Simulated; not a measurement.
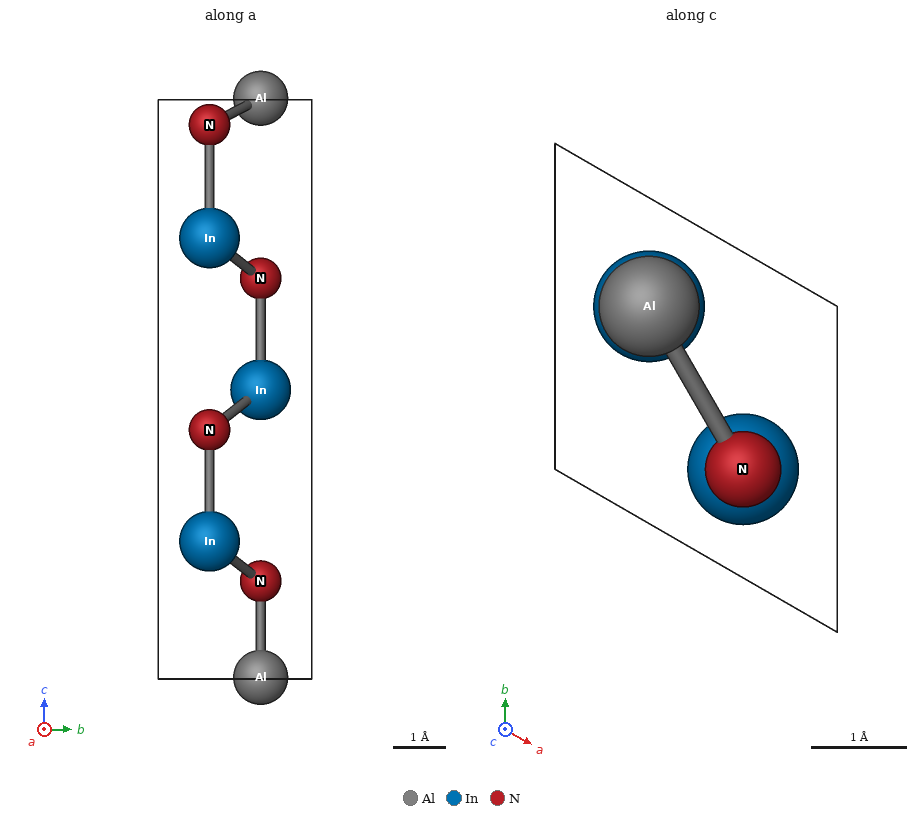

Crystal structure, ball-and-stick style, seen along the a axis and along the c axis. The wireframe shows the conventional unit cell.

AlIn3N4, space group P3m1 (No. 156), a = 3.43 Å, b = 3.43 Å, c = 11.21 Å, α = 90.00°, β = 90.00°, γ = 120.00°.

Computational set-up: unnamed code, difference of finished runs, DFT, r2SCAN, plane waves, PAW, E_cut = 500 eV.

**Is it conducting or gapped at this level?**

A semiconductor at this level, with a gap of 0.59 eV.

It goes back to a structure type filled with these elements by a generator (whether the compound takes this form wasn't checked). Earlier steps of the study may have refined or changed the cell and positions. It went into a calculation with the program.
